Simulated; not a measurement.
```
Lu
1.0
    -0.41254   -0.41254    3.32953
    -1.86382    2.27637   -1.66477
    -3.66253   -3.66253   -0.90919
Lu
2
Direct
  0.33321 0.66679 0.75000
  0.66642 0.33321 0.25000
```

Space group P6₃/mmc (the symbol depends on the tolerance); set up as Lu, beta-Sn type; a generated structure, not necessarily the stable one.

Computed with DFT, LDA (PW92), plane waves (420 eV) with PAW, fully relativistic with spin-orbit coupling.

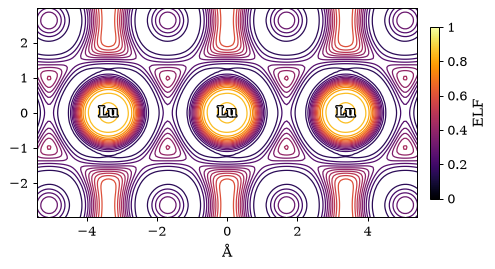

Lu. ELF on the (010) plane of the conventional cell.

Core electrons are frozen (PAW), and the valence fields are smoothed inside the atomic spheres.

> Describe what can be read from this map.

- The plane passes through Lu nuclei.
- Lu–Lu (3.38 Å): the ELF is about 0.25 at the midpoint: no localised pair shows between them.
- The features right at Lu lie inside the PAW spheres, where the map follows smoothed inner orbitals and isn't to be read closely.

Run time: the run behind this (2 atoms in its input) took 3.1 min on 2 threads (processor not recorded). The program was a development build.
